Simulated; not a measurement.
Single-point calculation, with input and output: SnS

- system: SnS (Fm-3m, 2 atoms in the cell)
- method: DFT, LDA, all-electron LAPW, scalar-relativistic, no spin polarisation

Its volume is 0.80 times that of the source entry. It belongs to a series of runs on one base structure; here: volume scaled by 0.8, LAPW. Figures and captions count atoms from 1; the log counts them from 0 in places.

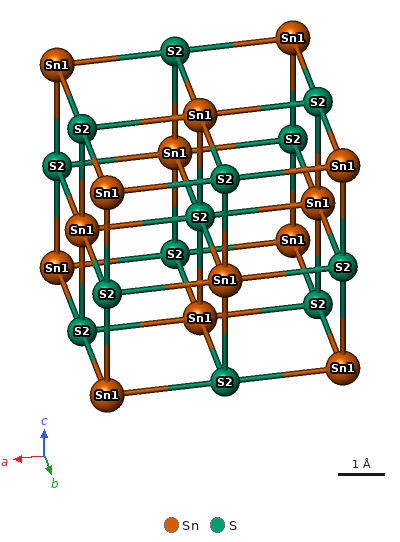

Fig. 1: The structure as given in the input (ball-and-stick view of the cell 4 times as large as that of the calculation, set on its symmetry axes, seen at an oblique angle; atoms are numbered from 1 in the order of the input).

## The input
```yaml
crystal:
  lattice:
    - [0.0, 2.6423645806, 2.6423645806]
    - [2.6423645806, 0.0, 2.6423645806]
    - [2.6423645806, 2.6423645806, 0.0]
  atoms:
    - { symbol: Sn, position: [0.0, 0.0, 0.0] }
    - { symbol: S, position: [0.5, 0.5, 0.5] }
kpoints:
  mp_grid: { grid: [13, 13, 13] }
scf:
  occupations: { method: fermi_dirac, width: 0.08 }
hamiltonian:
  xc: lda
  pseudopotentials: { kind: all_electron, lapw: { basis_error: 0.001 } }
output:
  forces: true
  stress: true
  eigenvalues: true
  populations: true
```

Launch command:
```bash
dft run input.yaml --threads 1 --pin off --max-ram 2048MiB --backend cpu --events-out ev --progress --plain --runs-dir out
```

## What the program printed
```
Sn: projections on atomic orbitals take those of the free atom 1s2 2s2 2p6 3s2 3p6 3d10 4s2 4p6 4d10 5s2 5p2, of charge +0.00 (hamiltonian.pseudopotentials.projection_atoms)
S: projections on atomic orbitals take those of the free atom 1s2 2s2 2p6 3s2 3p4, of charge +0.00 (hamiltonian.pseudopotentials.projection_atoms)
LAPW: plane waves up to 7.632 Å⁻¹, error target 1.0e-3 eV per atom; small_component_spin mean_spin; S in spheres of 1.157 Å, 14 of its electrons in bands, Dirac shells []; Sn in spheres of 1.485 Å, 22 of its electrons in bands, Dirac shells [] (how accurate: hamiltonian.pseudopotentials.lapw.basis_error, Limitations)
Engine: dft, x86_64-unknown-linux-gnu
Pseudopotentials: kind: all_electron
Pseudopotential: Sn, LAPW, valence charge 22, lapw/all_electron/scalar/gaussian/Sn, Koelling and Harmon's equation, gaussian nucleus
Pseudopotential: S, LAPW, valence charge 14, lapw/all_electron/scalar/gaussian/S, Koelling and Harmon's equation, gaussian nucleus
Functional definition: SPW92
  exchange = slater_x
  correlation = pw_c
Crystal: 2 atoms, lattice volume = 36.898 Å³
Basis set: ecut = 221.92589120282537 eV, 283 PW (Γ), exchange–correlation at level 2
Bands: 22, of which v1, the nominal top of the filled ones, is band 18 counted from 1 (17 counted from 0)
Symmetry: 48 space group operations
Space group: Fm-3m (ITA 225), of the structure as read, at distance tolerance 3.3e-5 Å
k-points: 84 of 2197
Non-local potential: Sn, projectors of the file, none
Non-local potential: S, projectors of the file, none
Initial density: superposition of atomic densities (chi_scale 0.1, normalization cell, long waves kept (reshape's long-wave potential 0.00 eV rms))
Initial wavefunctions: plane waves of lowest kinetic energy (no species holds an atomic orbital)
Functional: x = slater, c = lda
iter 1 solved again at ethr=1.57e-3 eV; its pass at ethr=1.00e-1 eV (dr2=5.64e-1 eV) is discarded
SCF iter   1: F=—  HF=-178775.697158 eV  |F-HF|=—  |Δ(HF+E_count)|=         —  Δρ=3.01e-2  dr2=5.64e-1  ethr=1.57e-3  ⟨swp⟩=2.0  Hψ=12315  notcnv=0
preconditioner: auto → none  [insulator: Δε(μ)=0.278 eV  Ē_g=18.301 eV  σ=0.080 eV  W_gap=0.54  n_scr=14 (ndim 8)  ℏωp=27.3 eV  f_vac=0.000  D(μ)=0.24/eV (n_scr^D=0)  ε∞_Penn≈3.2]
iter 2 solved again at ethr=5.26e-5 eV; its pass at ethr=1.57e-3 eV (dr2=1.89e-2 eV) is discarded
SCF iter   2: F=—  HF=-178775.509219 eV  |F-HF|=—  |Δ(HF+E_count)|=   1.88e-1  Δρ=8.08e-3  dr2=1.89e-2  ethr=5.26e-5  ⟨swp⟩=2.0  Hψ=9586  notcnv=0
SCF iter   3: F=—  HF=-178775.492594 eV  |F-HF|=—  |Δ(HF+E_count)|=   1.66e-2  Δρ=4.32e-3  dr2=6.64e-3  ethr=5.26e-5  ⟨swp⟩=2.0  Hψ=5490  notcnv=0
SCF iter   4: F=—  HF=-178775.491157 eV  |F-HF|=—  |Δ(HF+E_count)|=   1.44e-3  Δρ=7.16e-4  dr2=1.77e-4  ethr=1.84e-5  ⟨swp⟩=2.0  Hψ=5364  notcnv=0
SCF iter   5: F=—  HF=-178775.491013 eV  |F-HF|=—  |Δ(HF+E_count)|=   1.44e-4  Δρ=8.71e-5  dr2=2.36e-6  ethr=4.93e-7  ⟨swp⟩=2.0  Hψ=5364  notcnv=0
SCF iter   6: F=-178775.491012 eV  HF=-178775.491012 eV  |F-HF|=4.71e-9  |Δ(HF+E_count)|=   5.13e-7  Δρ=1.10e-5  dr2=3.28e-8  ethr=6.56e-9  ⟨swp⟩=2.0  Hψ=5364  notcnv=0
SCF 1 converged in 6 iterations: F = -178775.491012 eV  dr2 = 3.28e-8
SCF converged after 6 iterations
Free energy (F): -178775.491012 eV
Harris-Foulkes:  -178775.491012 eV  (|F-HF|=4.71e-9)
Internal energy: -178775.485506 eV  (E = F + TS)
E sigma→0 (E₀):  -178775.488259 eV
Entropy (-TS):   -0.005506 eV (-2.753 meV/atom)
Fermi energy:    15.847710 eV
--- Per-component energies (eV) ---
  E_band       = -1817.109118
  E_kinetic    = 187469.164554
  E_xc         = -5019.757807
  E_electrostatic = -361224.892254  (all electrons and nuclei)
  E_smearing   = -0.005506  (= −TS)
  E_closure    = 0.000000  (closes the sum)
  E_atoms      = -178765.997929  (free atoms, spherical and without spin; not in F)
  Σ components = -178775.491012   (vs F -178775.491012, Δ=0.00e0)
  Basis errors (estimates in eV, not in F): energy 3.4e-4 per atom: plane waves 3.3e-4 (1.8e-4 summed), levels above the bands 3.9e-32, relativity 2.6e-9, radial functions 1.4e-5, core shells 6.7e-9; eigenvalues (radial functions only) 2.3e-6; not estimated: angular momenta, meshes, grids; target (lapw.basis_error) 1.0e-3; muffin-tin radii S 1.157 Å, Sn 1.485 Å
--- Forces (eV/Å), atoms counted from 1 ---
  atom   1  Sn    -0.00000000     0.00000000     0.00000000
  atom   2  S      0.00000000    -0.00000000    -0.00000000
  max |Σ_I F_I| component: 1.84e-30 eV/Å
--- Stress (GPa, compression-positive) ---
       22.528933      -0.000000      -0.000000
       -0.000000      22.528933      -0.000000
       -0.000000      -0.000000      22.528933
  P = ⅓ Tr σ = 22.5289 GPa (225.289 kbar)
--- Band table (eV; the first three rows and the last of 84) ---
  k-point 0: bands = ["-190.0890", "-135.7850", "-135.7850", "-135.7850", "-113.7603", "-69.6932", "-69.6932", "-69.6932", "-6.2348", "-6.2348", "-6.2226", "-6.2226", "-6.2226", "-0.9490", "11.8007", "11.9099", "11.9099", "11.9099", "20.8595", "20.8595", "20.8595", "21.5362"]
  k-point 1: bands = ["-190.0890", "-135.7850", "-135.7850", "-135.7850", "-113.7603", "-69.6932", "-69.6932", "-69.6932", "-6.2363", "-6.2363", "-6.2223", "-6.2199", "-6.2199", "-0.8752", "10.5969", "11.9214", "11.9214", "13.0264", "20.0938", "20.5080", "20.5080", "21.3269"]
  k-point 2: bands = ["-190.0890", "-135.7850", "-135.7850", "-135.7850", "-113.7603", "-69.6933", "-69.6932", "-69.6932", "-6.2420", "-6.2420", "-6.2217", "-6.2110", "-6.2110", "-0.6578", "9.3128", "11.9579", "11.9579", "14.0257", "19.1021", "19.4481", "19.4481", "21.6714"]
  k-point 83: bands = ["-190.0890", "-135.7850", "-135.7850", "-135.7850", "-113.7603", "-69.6936", "-69.6935", "-69.6934", "-6.3500", "-6.2333", "-6.2086", "-6.1939", "-6.1424", "1.8140", "7.1071", "8.5722", "8.5952", "14.4897", "17.4393", "19.6810", "20.3360", "24.0885"]
--- Löwdin populations: 2 sites ---
  site symbol       q [e]
     0     Sn     49.7434
     1      S     16.1583
  spilling = 0.001489 (of n_electrons = 66.000000)
```

## File populations.tsv
```
# site	symbol	l	j	q
# orbitals = lowdin
# n_electrons = 66.000000
# spilling = 0.001489
# projection_atom_Sn: 1s2 2s2 2p6 3s2 3p6 3d10 4s2 4p6 4d10 5s2 5p2
# projection_atom_S: 1s2 2s2 2p6 3s2 3p4
0	Sn	0_1S	-	1.999999
0	Sn	0_2S	-	1.999980
0	Sn	0_3S	-	1.999708
0	Sn	0_4S	-	1.996196
0	Sn	0_5S	-	1.746895
0	Sn	1_2P	-	5.999999
0	Sn	1_3P	-	5.999947
0	Sn	1_4P	-	5.996532
0	Sn	1_5P	-	2.008614
0	Sn	2_3D	-	9.999986
0	Sn	2_4D	-	9.995553
1	S	0_1S	-	1.999903
1	S	0_2S	-	1.994370
1	S	0_3S	-	1.735757
1	S	1_2P	-	5.999106
1	S	1_3P	-	4.429154
```

## Results in brief

```tsv
quantity	value
outcome	converged
space group (tolerance 0.01 Å)	Fm-3m (225)
electrons in bands (core shells apart)	36
free energy	−178775.4910 eV
Fermi energy	15.848 eV
pressure	22.53 GPa
largest force (length of the vector)	under 0.001 eV/Å
hardware	1 thread of Intel Xeon (Sapphire Rapids), 64 GiB of memory available, shared host
wall time	11 s
peak memory	0.4 GiB
```

## Notes

The cell is under a pressure of 23 GPa at this level, so it is not at its equilibrium volume.
